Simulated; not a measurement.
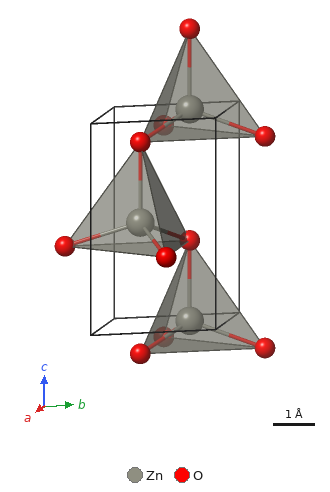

Figure 1. The structure (polyhedral view of the cell of the calculation, seen slightly off an axis; polyhedra are completed across the faces of the cell).

## ZnO: band-structure calculation

The run: band-structure calculation of ZnO (4 atoms in the cell). Method and program: DFT, LDA, plane waves, PAW, no spin polarisation.

The structure was built on a prototype by a generator. The geometry comes from this level: r2SCAN.

## Input
```yaml
crystal:
  lattice:
    - [3.2353406703, 1.0e-10, 0.0]
    - [-1.6176703352, 2.8018872104, 0.0]
    - [0.0, 0.0, 5.2109522595]
  atoms:
    - { symbol: Zn, position: [0.3333333333, 0.6666666667, -0.0023477325] }
    - { symbol: Zn, position: [0.6666666667, 0.3333333333, 0.4976522675] }
    - { symbol: O, position: [0.3333333333, 0.6666666667, 0.3773477325] }
    - { symbol: O, position: [0.6666666667, 0.3333333333, 0.8773477325] }
kpoints:
  mp_grid: { grid: [12, 12, 6] }
  band_path:
    path:
      - [0.0, 0.0, 0.0]
      - [0.5, 0.0, 0.0]
      - [0.3333333333, 0.3333333333, 0.0]
      - [0.0, 0.0, 0.5]
      - [0.5, 0.0, 0.5]
      - [0.3333333333, 0.3333333333, 0.5]
    npoints: 1
hamiltonian:
  xc: lda
scf:
  occupations: { method: fixed }
  n_extra_bands: 5
output:
  forces: true
  stress: true
  eigenvalues: true
  write_density: true
  write_potential: true
  elf: true
  volumetric_format: npy
```

Machine: 4 threads of Arm Neoverse V1, 24 GiB of memory available, shared host.

Run as:
```bash
dft run input.yaml --threads 4 --pin off --max-ram 7372MiB --backend cpu --events-out ev --progress --plain --runs-dir out
```

## What the program printed
```
scf.n_extra_bands = 5 over 18 filled bands (N_el = 36.0): the run solves 23 bands
Engine: dft, aarch64-unknown-linux-gnu
Pseudopotentials: kind: paw
Pseudopotential: Zn, paw, valence charge 12, recommended cutoff 420 eV (normal), Zn.paw
Pseudopotential: O, paw, valence charge 6, recommended cutoff 420 eV (normal), O.paw
Functional definition: SPW92
  exchange = slater_x
  correlation = pw_c
Crystal: 4 atoms, lattice volume = 47.238 Å³
Basis set: ecut = 420 eV, 941 PW (Γ)
Bands: 23, of which v1, the nominal top of the filled ones, is band 18 counted from 1 (17 counted from 0)
Symmetry: 12 space group operations
Space group: P63mc (ITA 186), of the structure as read, at distance tolerance 3.6e-5 Å
k-points: 76 of 864 (time reversal used)
Non-local potential: Zn, projectors of the file, l = 0: 2, l = 1: 2, l = 2: 3, l = 3: 1
Non-local potential: O, projectors of the file, l = 0: 2, l = 1: 2, l = 2: 1
PAW form: soft (Blöchl's): semilocal exchange-correlation on the pseudo side does not see the compensation charge
PAW frozen core: Zn, regenerated for the run's functional, and the local potential with it (the file was generated under x = pbe(κ = 0.804, μ = 0.2195149727645171), c = pbe(β = 0.06672455060314922))
PAW frozen core: O, regenerated for the run's functional, and the local potential with it (the file was generated under x = pbe(κ = 0.804, μ = 0.2195149727645171), c = pbe(β = 0.06672455060314922))
PAW one-centre angular grid: Zn, 590 points (default); XC on 64 Gauss nodes
PAW one-centre angular grid: O, 110 points (default); XC on 64 Gauss nodes
Initial density: superposition of atomic densities (neutral atoms: chi_scale 0, normalization atom), corrected by the library's trained network
Initial wavefunctions: pseudopotential atomic-orbital guess
Functional: x = slater, c = lda
SCF iter   1: F=—  HF=-7603.939200 eV  |F-HF|=—  |Δ(HF+E_count)|=         —  Δρ=1.87e-2  dr2=1.41e-1  ethr=1.77e-3  ⟨swp⟩=5.0  Hψ=6792  notcnv=0  defer=223
preconditioner: auto → Resta (q_TF=auto, 2.608 Å⁻¹)  ε∞=7.0  [insulator: Δε(μ)=0.560 eV  Ē_g=13.285 eV  n_scr=22 (ndim 8)  ℏωp=32.4 eV  f_vac=0.033  ε∞_Penn≈7.0]
SCF iter   2: F=—  HF=-7603.903023 eV  |F-HF|=—  |Δ(HF+E_count)|=   3.62e-2  Δρ=3.89e-3  dr2=2.57e-3  ethr=3.91e-4  ⟨swp⟩=3.0  Hψ=3889  notcnv=0  defer=223
SCF iter   3: F=—  HF=-7603.902290 eV  |F-HF|=—  |Δ(HF+E_count)|=   7.34e-4  Δρ=2.07e-3  dr2=1.14e-3  ethr=7.14e-6  ⟨swp⟩=3.0  Hψ=3195  notcnv=0  defer=225
SCF iter   4: F=—  HF=-7603.901924 eV  |F-HF|=—  |Δ(HF+E_count)|=   3.65e-4  Δρ=4.46e-4  dr2=5.13e-5  ethr=3.17e-6  ⟨swp⟩=3.0  Hψ=3189  notcnv=0  defer=222
SCF iter   5: F=—  HF=-7603.901908 eV  |F-HF|=—  |Δ(HF+E_count)|=   1.63e-5  Δρ=1.56e-4  dr2=1.03e-5  ethr=1.43e-7  ⟨swp⟩=2.0  Hψ=2888  notcnv=0  defer=76
SCF iter   6: F=—  HF=-7603.901911 eV  |F-HF|=—  |Δ(HF+E_count)|=   2.80e-6  Δρ=2.92e-5  dr2=4.76e-7  ethr=2.87e-8  ⟨swp⟩=3.0  Hψ=3214  notcnv=0  defer=76
SCF iter   7: F=-7603.901911 eV  HF=-7603.901911 eV  |F-HF|=9.07e-9  |Δ(HF+E_count)|=   1.52e-7  Δρ=9.23e-6  dr2=4.66e-8  ethr=2.78e-10  ⟨swp⟩=12.0  Hψ=12478  notcnv=0
SCF 1 converged in 7 iterations: F = -7603.901911 eV  dr2 = 4.66e-8
  greatest PAW one-centre occupation: 0.987 electrons in one spin orbital (limit 2), on the Zn atom at site 1 (counted from 0), in its partial waves of l = 2
NSCF: frozen V_eff on 6 k-points
SCF converged after 7 iterations
Free energy (F): -7603.901911 eV
Harris-Foulkes:  -7603.901911 eV  (|F-HF|=9.07e-9)
Internal energy: -7603.901911 eV  (E = F + TS)
E sigma→0 (E₀):  -7603.901911 eV
Fermi energy:    6.888463 eV
--- Per-component energies (eV) ---
  E_band       = 51.883360
  E_kinetic    = 609.725324
  E_local      = -3996.246352  (includes V_loc(G=0)·N_el)
  E_nonlocal   = 1343.948490
  E_hartree    = 1634.095637
  E_xc         = -413.631667
  E_vxc        = -290.571110  (∫ρ·V_xc dr)
  E_paw        = -3814.841430  (= ΣΔE_a)
  E_vpaw       = -883.179571  (= ΣTr[D̂ρ^β])
  E_aug_tail   = 0.004285  (compensation charges beyond the density's cutoff)
  E_ewald      = -2970.264323
  E_core_change = 3.308126  (= ΣΔE_core)
  E_smearing   = -0.000000  (= −TS)
  E_closure    = 0.000000  (closes the sum)
  Σ components = -7603.901911   (vs F -7603.901911, Δ=0.00e0)
--- Forces (eV/Å), atoms counted from 1 ---
  atom   1  Zn    -0.00000000     0.00000000     0.00869684
  atom   2  Zn     0.00000000    -0.00000000     0.00869684
  atom   3  O      0.00000000    -0.00000000    -0.00872714
  atom   4  O     -0.00000000     0.00000000    -0.00872714
  max |Σ_I F_I| component: 6.06e-5 eV/Å
--- Stress (GPa, compression-positive) ---
       -6.194994      -0.000000       0.000000
       -0.000000      -6.194994       0.000000
        0.000000       0.000000      -5.857353
  P = ⅓ Tr σ = -6.0824 GPa (-60.824 kbar)
--- Band table (eV; the first three rows and the last of 76) ---
  k-point 0: bands = ["-10.9803", "-10.1997", "1.0764", "1.0764", "1.1287", "1.1347", "1.2682", "1.2682", "2.2639", "2.2639", "2.4805", "2.4805", "2.7724", "6.0797", "6.0797", "6.7961", "6.8885", "6.8885", "7.6289", "12.0080", "14.9778", "19.6327", "19.6327"]
  k-point 1: bands = ["-10.9310", "-10.2552", "1.0206", "1.0762", "1.0830", "1.0830", "1.2484", "1.2484", "2.2838", "2.2838", "2.4722", "2.4722", "3.0872", "6.1348", "6.1348", "6.2272", "6.8355", "6.8355", "8.2819", "11.7795", "15.1810", "19.6375", "19.6375"]
  k-point 2: bands = ["-10.7943", "-10.4043", "0.8777", "0.9571", "1.1054", "1.1054", "1.2001", "1.2001", "2.3346", "2.3346", "2.4442", "2.4442", "3.7874", "5.4259", "6.2849", "6.2849", "6.6895", "6.6895", "9.2789", "11.1606", "15.7856", "18.2062", "19.7054"]
  k-point 75: bands = ["-10.0494", "-10.0494", "1.0466", "1.0466", "1.2829", "1.2829", "1.8479", "1.8479", "2.2691", "2.2691", "2.8181", "2.8181", "3.0954", "3.0954", "4.1263", "4.1263", "5.6192", "5.6192", "14.7591", "14.7591", "14.7817", "14.7817", "15.6187"]
```

## File bands.tsv
```
# k_distance	band_0	band_1	band_2	band_3	band_4	band_5	band_6	band_7	band_8	band_9	band_10	band_11	band_12	band_13	band_14	band_15	band_16	band_17	band_18	band_19	band_20	band_21	band_22
# fermi_ev = 6.888463
# lock_threshold_ev = 1e-6
# [0, 0, 0] at k_distance = 0.000000
# [0.5, 0, 0] at k_distance = 1.121242
# [0.3333333333, 0.3333333333, 0] at k_distance = 1.768591
# [0, 0, 0.5] at k_distance = 3.196775
# [0.5, 0, 0.5] at k_distance = 4.318017
# [0.3333333333, 0.3333333333, 0.5] at k_distance = 4.965366
# levels_relative_to = fermi_ev
# free_energy_ev = -7603.901911
# largest_residual_norms_ev = 7.032e-4 8.609e-4 7.420e-4 8.722e-4 8.782e-4 8.273e-4 8.471e-4 1.049e-3 2.139e-4 7.913e-4 4.359e-4 7.033e-4 1.066e-3 6.182e-4 8.540e-4 9.964e-4 1.030e-3 1.260e-3 7.116e-4 9.407e-4 7.796e-4 9.937e-4 2.314e-3
0.000000	-17.868729	-17.088149	-5.812092	-5.812092	-5.759750	-5.753776	-5.620279	-5.620279	-4.624561	-4.624561	-4.407931	-4.407931	-4.116028	-0.808762	-0.808762	-0.092386	0.000000	0.000000	0.740463	5.119573	8.089304	12.744284	12.744284
1.121242	-17.127369	-16.888024	-6.049308	-5.861825	-5.553035	-5.167773	-5.146795	-5.010640	-4.589095	-4.447781	-4.358381	-4.276736	-3.791039	-3.633631	-2.891033	-2.310983	-1.320692	-0.859697	5.705112	6.731390	7.449596	8.405521	10.460423
1.768591	-16.949873	-16.949873	-5.859440	-5.456178	-5.456178	-5.102369	-4.812444	-4.812444	-4.703272	-4.560913	-4.535376	-4.535376	-3.836252	-3.589759	-3.589759	-1.962677	-1.962677	-1.781961	7.516825	7.616269	7.616269	8.023980	10.644765
3.196775	-17.490866	-17.490866	-6.026543	-6.026543	-5.742164	-5.742164	-5.742164	-5.742164	-4.493501	-4.493501	-4.493501	-4.493501	-2.284434	-2.284434	-0.400576	-0.400576	-0.400576	-0.400576	3.393868	3.393868	9.911850	9.911850	13.031693
4.318017	-16.997748	-16.997748	-6.238740	-6.238740	-5.320698	-5.320698	-5.254510	-5.254510	-4.422276	-4.422276	-4.326034	-4.326034	-3.848070	-3.848070	-1.541291	-1.541291	-1.399184	-1.399184	5.593829	5.593829	8.330102	8.330102	11.134995
4.965366	-16.937853	-16.937853	-5.841815	-5.841815	-5.605562	-5.605562	-5.040595	-5.040595	-4.619351	-4.619351	-4.070363	-4.070363	-3.793026	-3.793026	-2.762206	-2.762206	-1.269295	-1.269295	7.870660	7.870660	7.893219	7.893219	8.730250
```

## File rho_z.tsv
```
# z_ang	rho[e/angstrom^3]
# format = dft-planar-average/11
# lattice	3.235340670	0.000000000	0.000000000
# lattice	-1.617670335	2.801887210	0.000000000
# lattice	0.000000000	0.000000000	5.210952259
# sites	4
# site	30	-0.000000000	1.867924807	-0.012233922
# site	30	1.617670335	0.933962404	2.593242208
# site	8	-0.000000000	1.867924807	1.966341019
# site	8	1.617670335	0.933962404	4.571817149
0.000000	1.936980e0
0.144749	1.517160e0
0.289497	8.922436e-1
0.434246	4.634432e-1
0.578995	2.597962e-1
0.723743	1.713226e-1
0.868492	1.355314e-1
1.013241	1.345257e-1
1.157989	1.642369e-1
1.302738	2.298665e-1
1.447487	3.466717e-1
1.592235	5.216713e-1
1.736984	7.197996e-1
1.881733	8.866545e-1
2.026481	1.001036e0
2.171230	1.126437e0
2.315979	1.402648e0
2.460727	1.807863e0
2.605476	1.936980e0
2.750225	1.517160e0
2.894973	8.922436e-1
3.039722	4.634432e-1
3.184471	2.597962e-1
3.329219	1.713226e-1
3.473968	1.355314e-1
3.618717	1.345257e-1
3.763466	1.642369e-1
3.908214	2.298665e-1
4.052963	3.466717e-1
4.197712	5.216713e-1
4.342460	7.197996e-1
4.487209	8.866545e-1
4.631958	1.001036e0
4.776706	1.126437e0
4.921455	1.402648e0
5.066204	1.807863e0
```

## File v_z.tsv
```
# z_ang	v_es[eV]	v_tot[eV]
# format = dft-planar-average/11
# xc	lda
# density_cutoff_ev	1680
# datasets	Zn=:simpson_from_first_knot:soft:shift=-1931363	O=:simpson_from_first_knot:soft:shift=-566719
# lattice	3.235340670	0.000000000	0.000000000
# lattice	-1.617670335	2.801887210	0.000000000
# lattice	0.000000000	0.000000000	5.210952259
# sites	4
# site	30	-0.000000000	1.867924807	-0.012233922
# site	30	1.617670335	0.933962404	2.593242208
# site	8	-0.000000000	1.867924807	1.966341019
# site	8	1.617670335	0.933962404	4.571817149
0.000000	-8.739014e-1	-1.452985e1
0.144749	3.277865e-1	-1.252607e1
0.289497	1.563794e0	-1.024963e1
0.434246	3.289684e0	-7.327819e0
0.578995	5.309487e0	-4.128608e0
0.723743	7.453294e0	-1.061803e0
0.868492	9.306782e0	1.287646e0
1.013241	1.033408e1	2.358561e0
1.157989	1.066564e1	2.328343e0
1.302738	1.017390e1	1.155355e0
1.447487	8.370812e0	-1.534117e0
1.592235	6.107270e0	-4.761323e0
1.736984	3.420849e0	-8.377309e0
1.881733	5.720211e-1	-1.208190e1
2.026481	-1.616542e0	-1.504223e1
2.171230	-2.774635e0	-1.679477e1
2.315979	-2.949228e0	-1.724213e1
2.460727	-2.260035e0	-1.642244e1
2.605476	-8.739014e-1	-1.452985e1
2.750225	3.277865e-1	-1.252607e1
2.894973	1.563794e0	-1.024963e1
3.039722	3.289684e0	-7.327819e0
3.184471	5.309487e0	-4.128608e0
3.329219	7.453294e0	-1.061803e0
3.473968	9.306782e0	1.287646e0
3.618717	1.033408e1	2.358561e0
3.763466	1.066564e1	2.328343e0
3.908214	1.017390e1	1.155355e0
4.052963	8.370812e0	-1.534117e0
4.197712	6.107270e0	-4.761323e0
4.342460	3.420849e0	-8.377309e0
4.487209	5.720211e-1	-1.208190e1
4.631958	-1.616542e0	-1.504223e1
4.776706	-2.774635e0	-1.679477e1
4.921455	-2.949228e0	-1.724213e1
5.066204	-2.260035e0	-1.642244e1
```

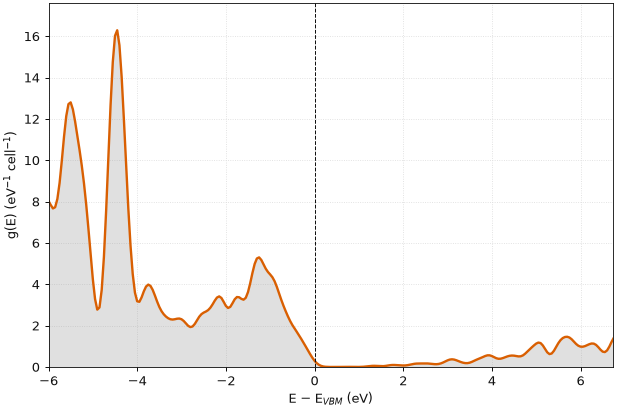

Figure 2. Density of states (the curve is built from the levels of the k mesh with Gaussians 0.3 eV wide, which also blur the band edges), with energies from the valence-band top. There is a gap of 0.74 eV on the k-point mesh. Small ripples come from the finite k-point mesh.

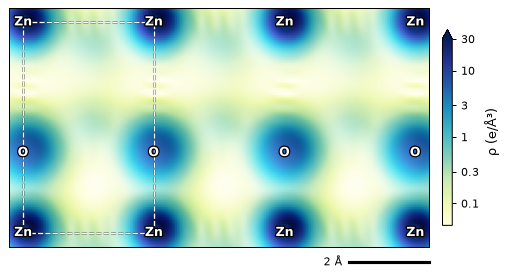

Figure 3. Valence charge density (pseudo) on the (010) plane of the conventional cell. The plane passes through Zn and O nuclei. Zn–O (1.98 Å): ρ at the midpoint is about 0.6 e/Å³. Away from the nuclei the density in this plane falls to 0.05 e/Å³ at its lowest. The plotted fields are those of the smooth pseudo-waves, so they aren't physical inside the PAW spheres.

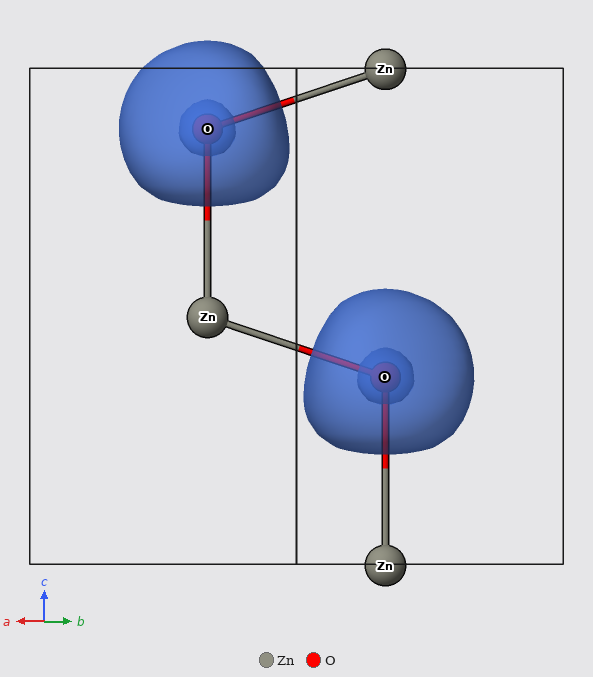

Figure 4. Isosurface of the electron localisation function at 0.6 (blue), seen along [110]. Core shells and regions of very low density are left out. Sticks mark near contacts. The outline is the cell set on symmetry axes. Values along some short contacts: Zn–O (1.97 Å): the ELF is about 0.25 at the midpoint.

## Summary

- outcome: converged
- space group (tolerance 0.01 Å): P6₃mc (186)
- electrons treated: 36
- free energy: −7603.9019 eV
- Fermi energy: 6.888 eV
- gap on the k-point mesh: 0.74 eV
- pressure: −6.08 GPa
- largest force (length of the vector): 0.009 eV/Å
- wall time: 3.1 s (CPU time 11 s)
- peak memory: 0.4 GiB

## Notes

The cell is under a tension of 6.1 GPa at this level, so it is not at its volume of zero pressure.
